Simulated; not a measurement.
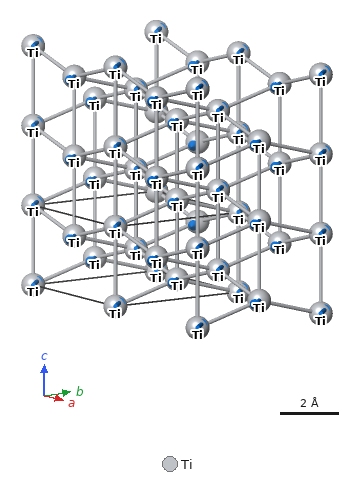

A relaxation of crystalline Ti (a generated structure, set up in I4_1/amd). The starting structure is drawn; blue arrows show the displacements (the part carried along by the change of the cell is left out), 5 times their true length.

A ball-and-stick model of the conventional cell (2 times the calculation's cell), repeated 2 × 1 × 3 with one cell outlined, seen from a free direction. Lengths and directions refer to the drawn axes.

Phase: beta-Sn type.

Computed with DFT, PBE, plane waves (420 eV) with PAW, scalar-relativistic. (plane-wave cutoff 420 eV; k-point mesh 13 × 13 × 9; occupations fermi dirac; smearing width 0.05 eV; collinear spin; cell and atoms relaxed; force threshold 0.01 eV/Å; at most 60 steps)

> What did the optimiser do to the structure, and how much energy did it gain?

Over 21 accepted moves (25 points after the start) the energy falls by 450 meV per atom. The pressure goes from −4.81 to 0.01 GPa. The line search rejected the trial step at point 12 of the run, counted from 0. The SCF was repeated 3 times at an unchanged geometry on a basis and grid sized afresh for the cell, which shifted the energy by 59.1 meV per atom at most. The largest moves relative to the cell, 0.21 Å, are those of Ti atoms. The volume changes by −6.2 %, with a = b 5.140 → 5.505 Å (+7.1 %), c 2.807 → 2.937 Å (+4.7 %), α 90.0° → 74.5°, β 90.0° → 74.5°, γ 90.0° → 55.1°. Among the contacts that change: Ti–Ti 3.896 → 2.937 Å, Ti–Ti 3.322 → 2.881 Å, Ti–Ti 2.664 → 2.880 Å, Ti–Ti 2.807 → 2.937 Å. New near contacts form: Ti–Ti (3.90 → 2.94 Å). Bond angles that change, for instance: Ti–Ti–Ti 94.0° → 145.7°, Ti–Ti–Ti 94.0° → 61.3°, Ti–Ti–Ti 105.3° → 120.6°. The space group (tolerance 0.01 Å) goes from I4_1/amd (No. 141) to P6_3/mmc (No. 194). The program noted that the starting moments weren't kept. The run took of the order of 20 core-minutes on a shared host.
